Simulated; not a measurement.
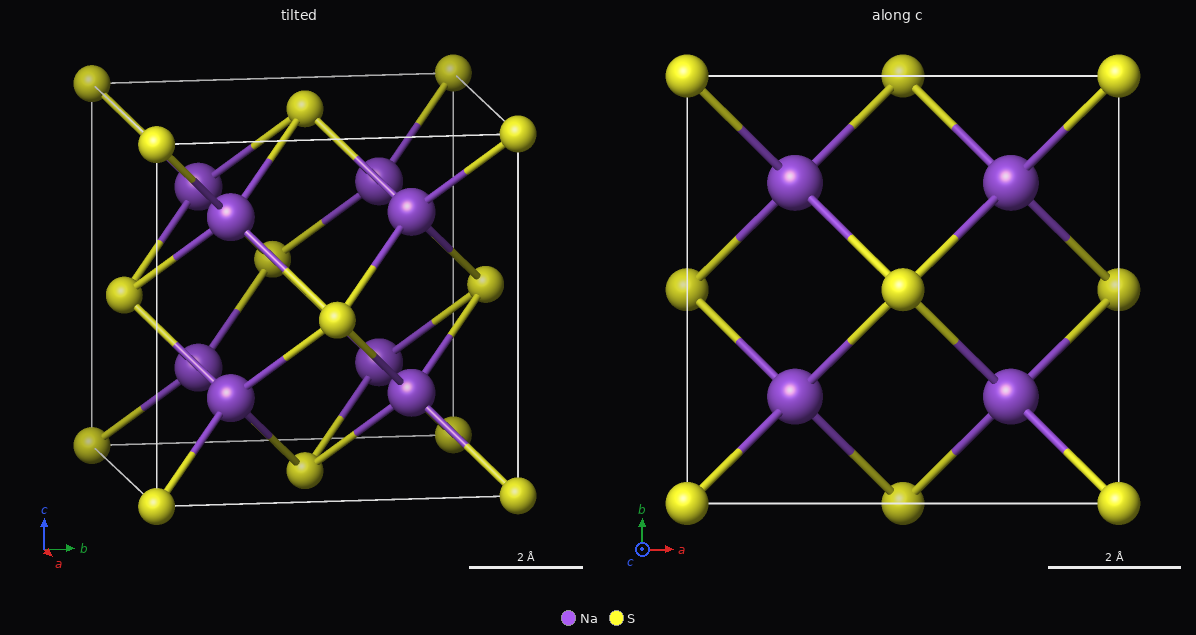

A ball-and-stick rendering, viewed slightly off an axis and along the c axis. The parallelepiped is the drawn cell (a repeat of the simulation cell).

Na$_{2}$S, a = 6.576 Å, b = 6.511 Å, c = 6.511 Å, α = 90.00°, β = 90.00°, γ = 90.00°. Strictly the space group is I4/mmm (No. 139, within 0.01 Å). It is a distorted form of a face-centred cubic structure, space group Fm-3m (No. 225) within 0.25 Å: antifluorite. The structure comes from a structure type filled with these elements by a generator (whether the compound takes this form wasn't checked). The cell was then strained or its atoms displaced on purpose. The program was used for an electronic-structure calculation on it.

This one geometry was computed with an electronic-structure code (DFT, plane waves, PAW) at three levels of theory: HSE06, r2SCAN and PBE. It was relaxed with r2SCAN and then strained.

How does the band gap change with the level of theory?

Answer. PBE: a gap of 2.49 eV, direct; r2SCAN: a gap of 3.05 eV, direct; HSE06: a gap of 3.48 eV, direct.

Collect the results in a table.

Answer.
| level | cutoff (eV) | k-mesh of the run's cell | gap (eV) | pressure (GPa) |
| --- | --- | --- | --- | --- |
| HSE06 | 420 | 6×6×6 | 3.48 | -0.1 |
| r2SCAN | 500 | 8×8×8 | 3.05 | -0.3 |
| PBE | 420 | 8×8×8 | 2.49 | 0.5 |

Gaps are taken on the k-mesh, the band path or extra points of each run.

Wall times with 3 atoms in the input: PBE single point, 4 s; r2SCAN single point, 12 s; HSE06 single point, 2.2 min. They ran on 2 threads (processor not recorded). This isn't a like-for-like benchmark. The program was a development build.
